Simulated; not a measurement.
## Wannier-function calculation, with input and output: MoSe2

System: MoSe2 (R3m, 3 atoms in the cell).
Method: maximally localised Wannier functions of PBE bands, plane waves, PAW, no spin polarisation.

The structure was built on a prototype by a generator. The geometry comes from this level: r2scan-rvv10. It belongs to a series of runs on one base structure; here: anion s p.

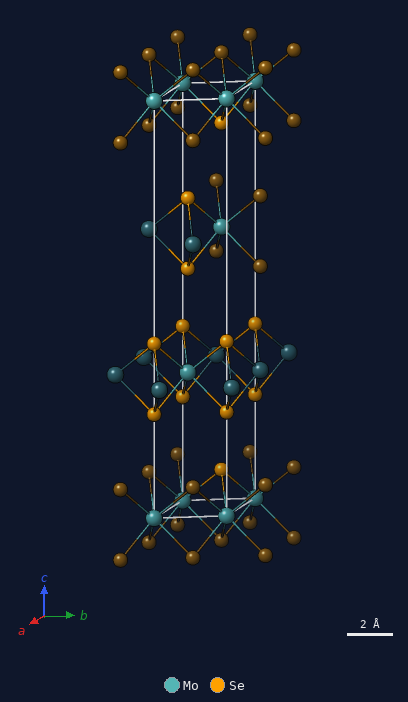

The input geometry (ball-and-stick view of the cell 3 times as large as that of the calculation, set on its symmetry axes, seen slightly off an axis; neighbours outside the cell are drawn fainter). An atom can appear more than once, as a periodic image. Near neighbours in the periodic cell (some may lie outside the picture): Mo has 6 Se at 2.53 Å; Se has 3 Mo at 2.53 Å.

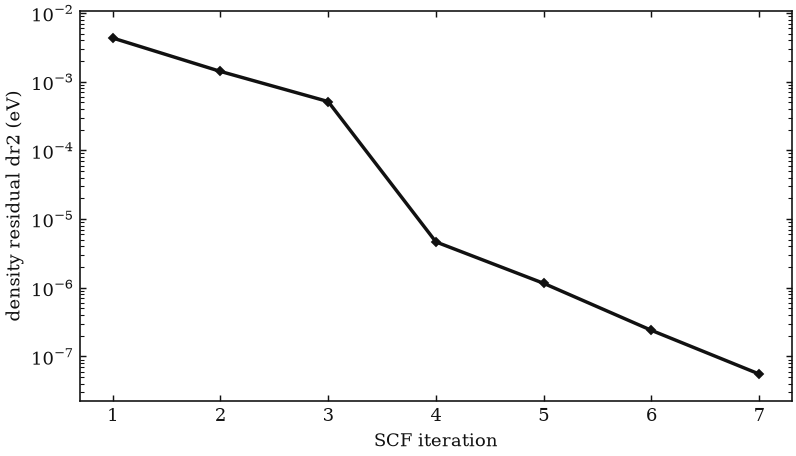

Convergence of the self-consistent field: density residual dr2 against the SCF iteration. The residual falls at every step.

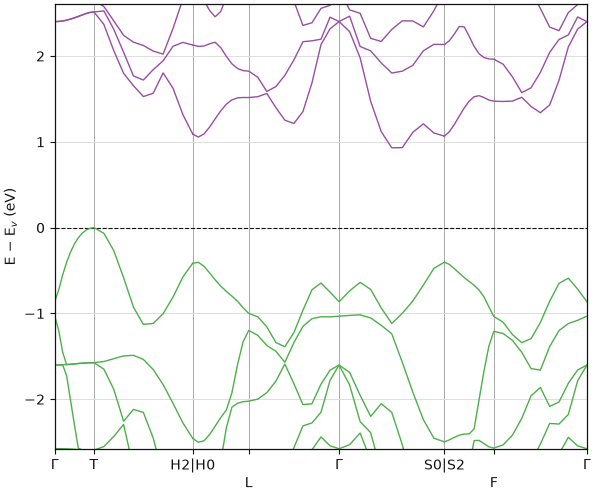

Band structure along Γ–T–H2|H0–L–Γ–S0|S2–F–Γ, with energies from the valence-band top. There is a gap of 0.93 eV on this path, indirect, from T to between Γ and S0.

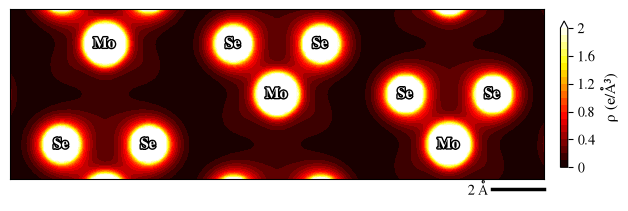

Valence electron density on the (110) plane of the conventional cell. The section cuts through Mo and Se sites. Mo–Se (2.53 Å): ρ is about 0.53 e/Å³ halfway. Away from the nuclei the density in this plane falls to 0.01 e/Å³ at its lowest. In a PAW calculation such maps are meaningful between the atoms, not at the nuclei.

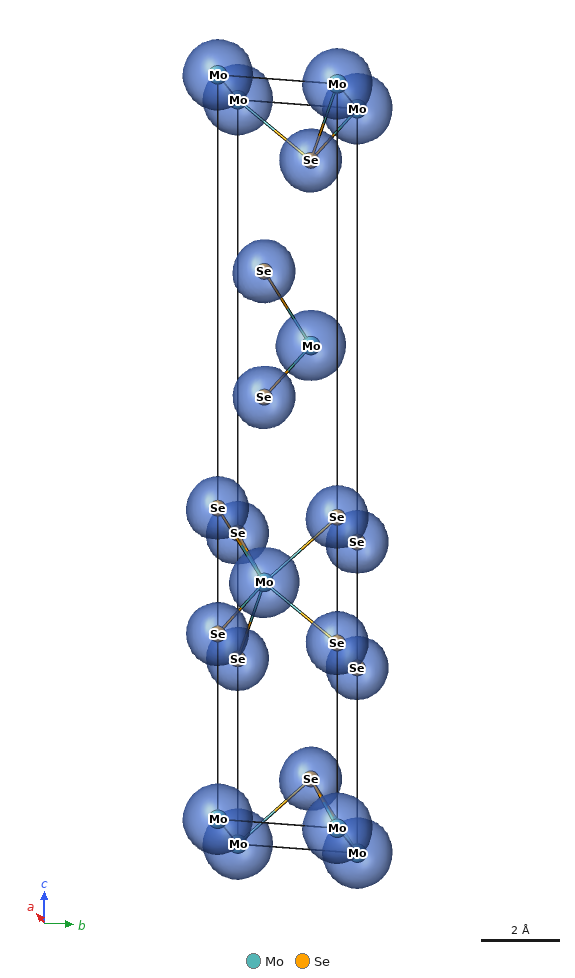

Isosurface of the valence charge density (pseudo) at 1 e/Å³ (blue), seen at an oblique angle. Sticks mark near contacts. The outline is the cell set on symmetry axes. At this value the density breaks into separate islands; it holds about 70 % of the electrons treated as valence (semicore included). It is pinched off along the Mo–Se (2.53 Å) contacts. On the grid the lowest density along these lines, outside the cores, is 0.53 e/Å³ (Mo–Se, 2.53 Å).

The input and output of the run follow.

## The input
```yaml
crystal:
  lattice:
    - [1.6541560049, 0.9550274147, 6.5331238238]
    - [-1.6541560049, 0.9550274147, 6.5331238238]
    - [0.0, -1.9100548294, 6.5331238238]
  atoms:
    - { symbol: Mo, position: [-2.18108e-05, -2.18108e-05, -2.18108e-05] }
    - { symbol: Se, position: [0.41782925, 0.41782925, 0.41782925] }
    - { symbol: Se, position: [0.2488592274, 0.2488592274, 0.2488592274] }
kpoints:
  mp_grid: { grid: [8, 8, 8] }
  band_path:
    path:
      - [[0.0, 0.0, 0.0], [-0.5, -0.5, -0.5], [-0.5, -0.1809128536037, -0.8190871463963]]
      - [[-0.1809128536037, 0.1809128536037, -0.5], [-1.037273263287e-16, -1.744063192501e-16, -0.5], [0.0, 0.0, 0.0], [-1.361684341193e-16, 0.3404564268019, -0.3404564268019]]
      - [[-0.3404564268019, -1.785422623211e-16, -0.6595435731981], [-0.5, -6.911592453131e-17, -0.5], [0.0, 0.0, 0.0]]
    npoints: 10
hamiltonian:
  xc: pbe
scf:
  occupations: { method: fixed }
  n_extra_bands: 6
output:
  forces: false
  stress: false
  eigenvalues: true
  wannier:
    kmesh: [6, 6, 6]
    projections: [{ species: Se, l: s, shell: 4 }, { species: Se, l: p, shell: 4 }]
    minimise: true
    write_hr: true
    conv_tol: 1.0e-08
    max_iter: 3000
  write_density: true
  write_potential: true
  elf: true
  volumetric_format: npy
```

## File wannier.win
```
! dft wannier90 interface
! projections by site (counted from 0) and shell: 1 4S, 2 4S, 1 4P, 2 4P
! states of the run's bands (counted from 1): 15-16, combinations of 17-27
! their least projectability: 0.7783
num_bands = 8
num_wann  = 8
num_iter  = 2000
conv_tol = 1e-8
conv_window = 5
guiding_centres = true
write_hr = true

begin unit_cell_cart
Ang
        1.654156004890776       0.9550274147053249             6.5331238238
       -1.654156004890776       0.9550274147053249             6.5331238238
                      0.0      -1.9100548294106512             6.5331238238
end unit_cell_cart

begin atoms_frac
Mo               -2.18108e-5              -2.18108e-5              -2.18108e-5
Se                0.41782925               0.41782925               0.41782925
Se              0.2488592274             0.2488592274             0.2488592274
end atoms_frac

mp_grid = 6 6 6
```

Run as:
```bash
dft run input.yaml --threads 4 --pin off --max-ram 3686MiB --backend cpu --events-out ev --progress --plain --runs-dir out
```

## Output
```
basis.fft_grid_basis auto: the FFT boxes are laid along the combinations [[1, -1, 0], [0, 1, 0], [0, -1, 1]] of the cell's own vectors, 3.308, 6.807 and 3.308 Å long. The dense box has 24×48×24 points. Along the cell's own vectors, as sized, it would have 48×48×48, 4.00 times as many. Of the 6 symmetry operations that the crystal satisfies within crystal.symmetry.tolerance (time reversal apart; of a slab, those that keep its plane) the dense box along the cell's own vectors carries 6, and the one as laid loses 4 of those. basis.fft_grid_basis: typed keeps the cell's own vectors: state it where this run's energies or levels are differenced outside the engine with another run's, or held beside a run that keeps those vectors. Those combinations have planes normal to reciprocal vector 3, as the cell's own vectors have. Each planar average written beside output.write_density, output.write_potential has a row for each plane of the box: 24. The volumetric files lie along those combinations, not along the cell's own vectors: a cube or XSF file states them, and fields.json those of NumPy files.
scf.n_extra_bands = 6 over 23 filled bands (N_el = 46.0): the run solves 29 bands
Engine: dft, aarch64-unknown-linux-gnu
Pseudopotentials: kind: paw
Pseudopotential: Mo, paw, valence charge 14, recommended cutoff 420 eV (normal), Mo.paw
Pseudopotential: Se, paw, valence charge 16, recommended cutoff 420 eV (normal), Se.paw
Functional definition: PBE
  parameter kappa = 0.804
  parameter beta = 0.06672455060314922
  exchange = pbe_x(kappa = kappa, mu = beta*pi^2/3)
  correlation = pbe_c(beta = beta)
Crystal: 3 atoms, lattice volume = 61.925 Å³
Basis set: ecut = 420 eV, 1239 PW (Γ), FFT grids on a1−a2, a2, −a2+a3
Bands: 29, of which v1, the nominal top of the filled ones, is band 23 counted from 1 (22 counted from 0)
Symmetry: 6 space group operations
Space group: R3m (ITA 160), of the structure as read, at distance tolerance 4.0e-5 Å
k-points: 65 of 512 (time reversal used)
Non-local potential: Mo, projectors of the file, l = 0: 3, l = 1: 2, l = 2: 2, l = 3: 1
Non-local potential: Se, projectors of the file, l = 0: 2, l = 1: 2, l = 2: 3, l = 3: 1
PAW form: soft (Blöchl's): semilocal exchange-correlation on the pseudo side does not see the compensation charge
PAW one-centre angular grid: Mo, 590 points (default); XC on 64 Gauss nodes
PAW one-centre angular grid: Se, 590 points (default); XC on 64 Gauss nodes
Initial density: superposition of atomic densities (neutral atoms: chi_scale 0, normalization atom), corrected by the library's trained network
Initial wavefunctions: pseudopotential atomic-orbital guess
Functional: x = pbe(κ = 0.804, μ = 0.2195149727645171), c = pbe(β = 0.06672455060314922)
SCF iter   1: F=—  HF=-15896.185102 eV  |F-HF|=—  |Δ(HF+E_count)|=         —  Δρ=4.76e-3  dr2=4.32e-3  ethr=1.77e-3  ⟨swp⟩=4.6  Hψ=6471  notcnv=0  defer=223
preconditioner: auto → Resta (q_TF=auto, 2.596 Å⁻¹)  ε∞=5.6  [insulator: Δε(μ)=1.004 eV  Ē_g=9.346 eV  n_scr=22 (ndim 8)  ℏωp=20.0 eV  f_vac=0.056  ε∞_Penn≈5.6]
SCF iter   2: F=—  HF=-15896.189965 eV  |F-HF|=—  |Δ(HF+E_count)|=   4.86e-3  Δρ=2.75e-3  dr2=1.41e-3  ethr=9.40e-6  ⟨swp⟩=2.0  Hψ=3123  notcnv=0  defer=260
SCF iter   3: F=—  HF=-15896.191650 eV  |F-HF|=—  |Δ(HF+E_count)|=   1.69e-3  Δρ=1.24e-3  dr2=5.13e-4  ethr=3.07e-6  ⟨swp⟩=2.0  Hψ=2349  notcnv=0  defer=260
SCF iter   4: F=—  HF=-15896.192027 eV  |F-HF|=—  |Δ(HF+E_count)|=   3.77e-4  Δρ=9.33e-5  dr2=4.65e-6  ethr=1.12e-6  ⟨swp⟩=2.0  Hψ=2383  notcnv=0  defer=260
SCF iter   5: F=—  HF=-15896.192031 eV  |F-HF|=—  |Δ(HF+E_count)|=   4.05e-6  Δρ=3.92e-5  dr2=1.16e-6  ethr=1.01e-8  ⟨swp⟩=2.0  Hψ=3198  notcnv=0  defer=119
SCF iter   6: F=—  HF=-15896.192032 eV  |F-HF|=—  |Δ(HF+E_count)|=   1.20e-6  Δρ=1.44e-5  dr2=2.40e-7  ethr=2.52e-9  ⟨swp⟩=2.0  Hψ=3186  notcnv=0  defer=119
SCF iter   7: F=-15896.192032 eV  HF=-15896.192032 eV  |F-HF|=2.73e-9  |Δ(HF+E_count)|=   8.63e-8  Δρ=6.06e-6  dr2=5.55e-8  ethr=2.17e-10  ⟨swp⟩=9.0  Hψ=7256  notcnv=0
SCF 1 converged in 7 iterations: F = -15896.192032 eV  dr2 = 5.55e-8
  greatest PAW one-centre occupation: 1.000 electrons in one spin orbital (limit 2), on the Se atom at site 1 (counted from 0), in its partial waves of l = 2
NSCF: frozen V_eff on 73 k-points
NSCF: frozen V_eff on 34 k-points
the Wannier pass solved 34 of the 216 points of its mesh, and has the states at the others by symmetry: states obtained by the crystal's operations at points that were solved too leave a residual of 2.68e-13 eV (read by the count's bands and the next), within 5.56e-6 eV
NSCF: frozen V_eff on 34 k-points
the Wannier pass solved 34 of the 216 points of its mesh, and has the states at the others by symmetry: states obtained by the crystal's operations at points that were solved too leave a residual of 3.08e-13 eV (read by the count's bands and the next), within 5.56e-6 eV
SCF converged after 7 iterations
Free energy (F): -15896.192032 eV
Harris-Foulkes:  -15896.192032 eV  (|F-HF|=2.73e-9)
Internal energy: -15896.192032 eV  (E = F + TS)
E sigma→0 (E₀):  -15896.192032 eV
Fermi energy:    12.051555 eV
--- Per-component energies (eV) ---
  E_band       = -831.629790
  E_kinetic    = 679.620784
  E_local      = -6061.438132  (includes V_loc(G=0)·N_el)
  E_nonlocal   = -1047.875572
  E_hartree    = 2865.677346
  E_xc         = -392.924157
  E_vxc        = -426.776680  (∫ρ·V_xc dr)
  E_paw        = -7024.160876  (= ΣΔE_a)
  E_vpaw       = 293.494297  (= ΣTr[D̂ρ^β])
  E_aug_tail   = -0.001141  (compensation charges beyond the density's cutoff)
  E_ewald      = -4915.090285
  E_smearing   = -0.000000  (= −TS)
  E_closure    = 0.000000  (closes the sum)
  Σ components = -15896.192032   (vs F -15896.192032, Δ=0.00e0)
--- Band table (eV; the first three rows and the last of 65) ---
  k-point 0: bands = ["-49.1554", "-35.7280", "-35.7280", "-35.7265", "-35.7265", "-35.6906", "-35.6906", "-35.6876", "-35.6876", "-35.6757", "-35.6715", "-23.3080", "-23.1355", "-23.1355", "-2.7241", "-1.3852", "5.6840", "9.4738", "9.4738", "10.4496", "10.4496", "11.0198", "11.1879", "14.4531", "14.4531", "14.8415", "14.8415", "17.2086", "19.9295"]
  k-point 1: bands = ["-49.1522", "-35.7279", "-35.7274", "-35.7265", "-35.7259", "-35.6907", "-35.6907", "-35.6878", "-35.6877", "-35.6754", "-35.6712", "-23.2998", "-23.1731", "-23.1440", "-2.5106", "-1.2880", "5.9503", "8.9604", "9.6858", "9.6866", "10.1186", "11.0070", "11.3923", "13.9605", "14.2086", "14.5413", "14.7496", "18.2316", "20.4446"]
  k-point 2: bands = ["-49.1444", "-35.7279", "-35.7264", "-35.7259", "-35.7244", "-35.6911", "-35.6909", "-35.6883", "-35.6879", "-35.6747", "-35.6705", "-23.2798", "-23.2628", "-23.1645", "-1.9373", "-1.0298", "6.5221", "7.9277", "8.5169", "9.4869", "10.2319", "10.7116", "10.8283", "13.2656", "14.0064", "14.6915", "15.1946", "18.9283", "20.0173"]
  k-point 64: bands = ["-49.1554", "-35.7280", "-35.7280", "-35.7265", "-35.7265", "-35.6907", "-35.6907", "-35.6876", "-35.6876", "-35.6756", "-35.6716", "-23.3080", "-23.1355", "-23.1355", "-2.4811", "-1.7545", "6.6993", "8.8120", "9.4577", "9.4577", "10.4771", "10.4771", "12.0516", "14.5656", "14.5656", "14.6991", "14.6991", "17.7308", "20.2972"]
Wannier search: line search 1 of at most 3000: gauge-dependent spread (as the search counts it) 4.3058486 Å², largest recent change 6.2e-1 Å² and fall left 2.0e-2 Å² against conv_tol 1.0e-8 Å², 0 stops escaped
WARN: [file] a band of the set crosses the run's gap, since the projections lie in filled bands at some points and in empty ones at others. For the bands on one side, type output.wannier.disentanglement.window
```

## File rho_z.tsv
```
# z_ang	rho[e/angstrom^3]
# format = dft-planar-average/11
# lattice	1.654156005	0.955027415	6.533123824
# lattice	-1.654156005	0.955027415	6.533123824
# lattice	0.000000000	-1.910054829	6.533123824
# sites	3
# site	42	0.000000000	0.000000000	-0.000427478
# site	34	0.000000000	-0.000000000	8.189190682
# site	34	0.000000000	-0.000000000	4.877484442
0.000000	6.726289e-1
0.283609	7.232770e-1
0.567218	7.906111e-1
0.850827	8.964349e-1
1.134436	1.049792e0
1.418045	1.211635e0
1.701654	1.306803e0
1.985263	1.310542e0
2.268872	1.281321e0
2.552481	1.260044e0
2.836090	1.194695e0
3.119699	1.023549e0
3.403308	7.778081e-1
3.686917	5.465216e-1
3.970526	3.838668e-1
4.254135	2.896355e-1
4.537744	2.450298e-1
4.821353	2.371356e-1
5.104962	2.614906e-1
5.388571	3.157231e-1
5.672180	3.926391e-1
5.955789	4.783387e-1
6.239398	5.573565e-1
6.523007	6.212042e-1
```

## File wannier.spreads.toml
```
omega_i_ang2 = 13.751418275132096
omega_d_ang2 = 0.03022159021415342
omega_od_ang2 = 2.382882233138706
omega_total_ang2 = 16.164522098484955
least_projectability = 0.7783346507235928
b_vectors_match_mmn = true
n_iter = 41
converged = true
rejected_fitted_steps = 0

[[wannier]]
r = [0.0000009984383274981535, -0.00000011820088238738702, 4.470052141600172]
spread = 1.9773963526498903

[[wannier]]
r = [0.0000007464427502497082, -0.000000036043209437811615, 8.598292279425909]
spread = 2.0070224953699096

[[wannier]]
r = [0.00000027791763993740454, -0.5135871373311104, 7.803303966791703]
spread = 2.0265094751663426

[[wannier]]
r = [-0.44478003066819116, 0.2567929983082347, 7.803304718721175]
spread = 2.026509524929402

[[wannier]]
r = [0.4447789496766383, 0.2567941838069792, 7.803303392686572]
spread = 2.026509591423739

[[wannier]]
r = [-0.44027406354209836, 0.25419193741694124, 5.265170266644289]
spread = 2.0335246399021543

[[wannier]]
r = [-0.00000019062316474522833, -0.5083841607296286, 5.265171218369784]
spread = 2.033524939640156

[[wannier]]
r = [0.44027320634654243, 0.254192344066737, 5.2651718699607954]
spread = 2.033525079403031

[[curvature_check]]
after_line_search = 21
omega_tilde_before_ang2 = 2.6984705592169584
krylov_steps = 38
lowest_ritz_value_ang2 = -0.7985404875982907
residual_ang2 = 4.841461124274851e-18
settled = true
first_negative_step = 4
curvature_along_ang2 = -0.7935496308336648
angle_rad = 0.5635374783012862
omega_tilde_after_ang2 = 2.5329106673870907
outcome = "escaped"

[[curvature_check]]
after_line_search = 41
omega_tilde_before_ang2 = 2.4131038233528597
krylov_steps = 32
lowest_ritz_value_ang2 = 0.16342611178064484
residual_ang2 = 1.5280258410945606e-9
settled = true
outcome = "no-negative-curvature"
```

## Summary

```tsv
quantity	value
outcome	converged
space group (tolerance 0.01 Å)	R3m (160)
electrons treated	46
free energy	−15896.1920 eV
total spread of the Wannier functions	16.165 Å²
Fermi energy	12.052 eV
gap on the k-point mesh	1.00 eV
hardware	4 threads of Arm Neoverse V2, 24 GiB of memory available, shared host
wall time	7.3 s (CPU time 28 s)
peak memory	0.48 GiB
```
